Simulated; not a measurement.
# Calculations on LuSb

Part 1: Relaxation

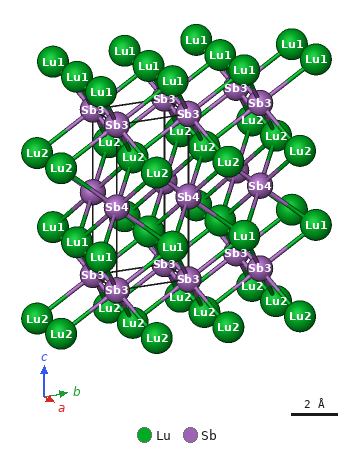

Solid LuSb (built on the antiNiAs type), before the relaxation. A ball-and-stick model of the cell of the calculation, repeated 1 × 2 × 1 with one cell outlined, seen slightly off an axis.

Case: volume × 1.100.

The calculation used DFT PBE, scalar-relativistic, plane waves, PAW.

Input
```yaml
crystal:
  lattice:
    - [4.4050507598, 0.0, 0.0]
    - [-2.2025253799, 3.814885863, 0.0]
    - [0.0, 0.0, 7.4185112953]
  atoms:
    - { symbol: Lu, position: [0.3333333333, 0.6666666667, 0.25] }
    - { symbol: Lu, position: [0.6666666667, 0.3333333333, 0.75] }
    - { symbol: Sb, position: [0.0, 0.0, 0.0] }
    - { symbol: Sb, position: [0.0, 0.0, 0.5] }
basis:
  ecutwfc: 420
  ecutrho_ratio: 4
kpoints:
  mp_grid: { grid: [8, 8, 6] }
hamiltonian:
  xc: pbe
scf:
  occupations: { method: gaussian, width: 0.05 }
output:
  forces: true
  stress: true
  eigenvalues: true
relax:
  f_tol: 0.01
  max_steps: 40
  cell: { stress_tol: 0.1, fix: [volume] }
```

Command:
```bash
dft run input.yaml --threads 2 --pin off --max-ram 2662MiB --backend cpu --events-out ev --progress --plain --runs-dir out
```

Predict the outcome.

No atom moves by more than 0.005 Å relative to the cell. The drawn cell changes at constant volume: a = b 4.405 → 4.386 Å (−0.4 %), c 7.419 → 7.484 Å (+0.9 %). The space group stays P6_3/mmc (No. 194). Over 2 accepted moves (3 points after the start) the energy falls by 0.3 meV per atom. All forces vanish by symmetry, so only the cell relaxes. Pressure: −4.43 GPa at the start and −4.37 GPa at the end. At 1 point the geometry stayed and the basis and grid were re-selected for the new cell (energy shift of less than 0.05 meV per atom at most each time).

History of the run:

| step | E − E(0), meV/atom | pressure, GPa | note |
| --- | --- | --- | --- |
| 0 | 0.00 | -4.43 |  |
| 1 | -0.27 | -4.39 |  |
| 2 | -0.31 | -4.37 |  |
| 3 | -0.31 | -4.37 | same geometry, new basis |

Final geometry:

```xyz
4
Lattice="4.3857 0.0000 0.0000 -2.1928 3.7981 0.0000 0.0000 0.0000 7.4842" Properties=species:S:1:pos:R:3 pbc="T T T"
Lu    0.0000    2.5321    1.8711
Lu    2.1928    1.2660    5.6132
Sb    2.1928    3.7981    0.0000
Sb    2.1928    3.7981    3.7421
```

After the run, drawn alike:

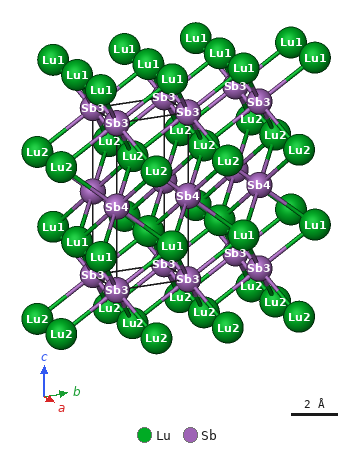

Part 2: Relaxation

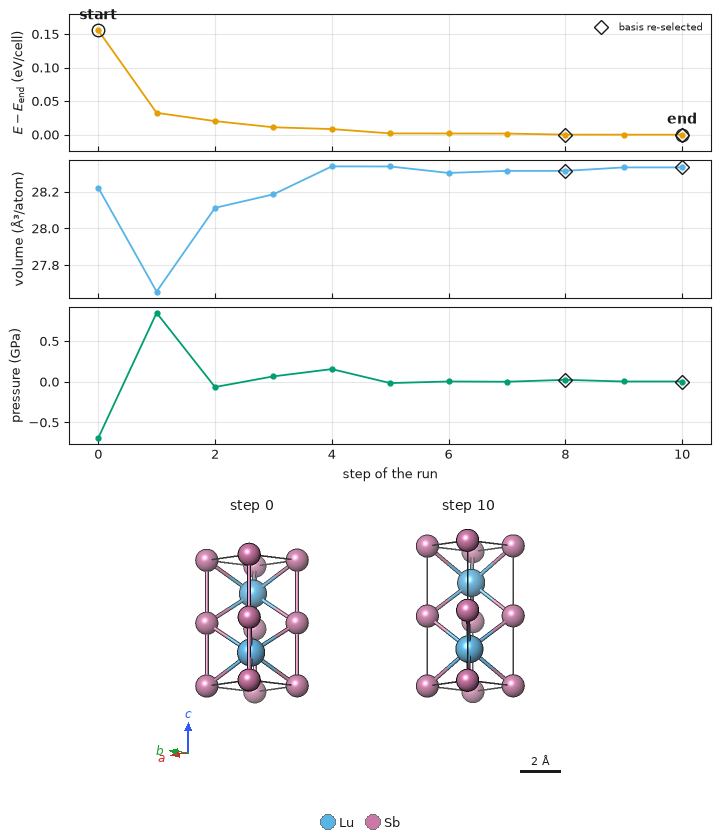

First and last geometry of a relaxation of a crystal of LuSb (built on the antiNiAs type), with the history of the run. The picture is a ball-and-stick view of the cell of the calculation, seen from a free direction.

All numbers below come from an electronic-structure code, DFT PBE, scalar-relativistic, plane waves, PAW. Settings: plane-wave cutoff 420 eV; k-point mesh 8 × 8 × 6; occupations gaussian; smearing width 0.05 eV; no spin polarisation; cell and atoms relaxed; force threshold 0.01 eV/Å; at most 60 steps.

What do the curves and the structures tell?

It converged. After 8 accepted moves (10 points after the start) the energy has fallen by 0.156 eV per cell of the calculation. All forces vanish by symmetry, so only the cell relaxes. Pressure: −0.69 GPa at the start and 0.00 GPa at the end. At 2 points the geometry stayed and the basis and grid were re-selected for the new cell (energy shift of 1.6 meV per cell of the calculation at most each time). No atom moves by more than 0.005 Å relative to the cell. Cell: a = b 4.539 → 4.310 Å (−5.0 %), c 6.327 → 7.044 Å (+11.3 %). Volume +0.4 %. Among the contacts that change: Sb–Sb 3.163 → 3.522 Å, Lu–Sb 3.061 → 3.049 Å. Bond angles that change, for instance: Sb–Lu–Sb 62.2° → 70.6°, Lu–Sb–Lu 95.7° → 90.0°, Lu–Sb–Lu 84.3° → 90.0°. The space group stays P6_3/mmc (No. 194). Cost: 51 s on 2 threads of Intel(R) Xeon(R) 6975P-C (Granite Rapids) (shared host), peak memory 0.54 GiB.

```tsv
step	E − E(0), meV/atom	pressure, GPa	volume, Å³/atom	note
0	0.00	-0.69	28.223	
1	-30.76	0.85	27.656	
2	-33.85	-0.06	28.112	
3	-36.14	0.07	28.186	
4	-36.82	0.16	28.339	
5	-38.42	-0.02	28.338	
6	-38.46	0.00	28.303	
7	-38.49	0.00	28.314	
8	-38.89	0.02	28.314	same geometry, new basis
9	-38.90	0.00	28.333	
10	-38.91	0.00	28.333	same geometry, new basis
```

Part 3: Distortion

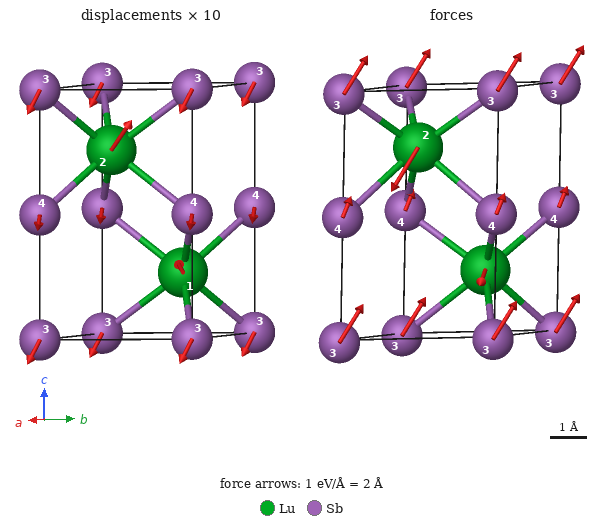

Left: crystalline LuSb (built on the antiNiAs type), with red arrows for the displacements applied to it (without the part that the change of the cell carries along). Right: the displaced structure with the computed forces. Besides, the cell is strained by +2.2 % along [1 3 1], −0.7 % roughly along a, −1.9 % along [2 3 −2] (volume −0.4 %). Style: ball-and-stick. Shown: the cell of the calculation, from a free direction.

The calculation used DFT PBE, scalar-relativistic, plane waves, PAW. (plane-wave cutoff 420 eV; k-point mesh 8 × 8 × 6; occupations gaussian; smearing width 0.05 eV; no spin polarisation)

Question: How do the forces relate to the distortion?

Answer: Atoms are displaced by up to 0.12 Å (root mean square over those that move 0.09 Å) relative to the cell: Lu2 0.12 Å along [3 3 2], Sb3 0.08 Å along [2 −1 −2]. No relaxation follows. Among the bonded contacts that change: Lu–Sb 3.049 → 2.935 to 3.198 Å. The space group (tolerance 0.01 Å) goes from P6_3/mmc (No. 194) to P1 (No. 1). It costs 28.9 meV per atom. The pressure goes from 0.0 to 0.8 GPa. The principal stresses (compression positive) are 2.4 GPa roughly along [1 3 −2], 0.4 GPa roughly along a, −0.5 GPa along [1 2 1]. The largest force is 0.74 eV/Å, on Lu2, along [−1 −3 −3]. The forces mostly point back along the displacements (cosine −0.92).
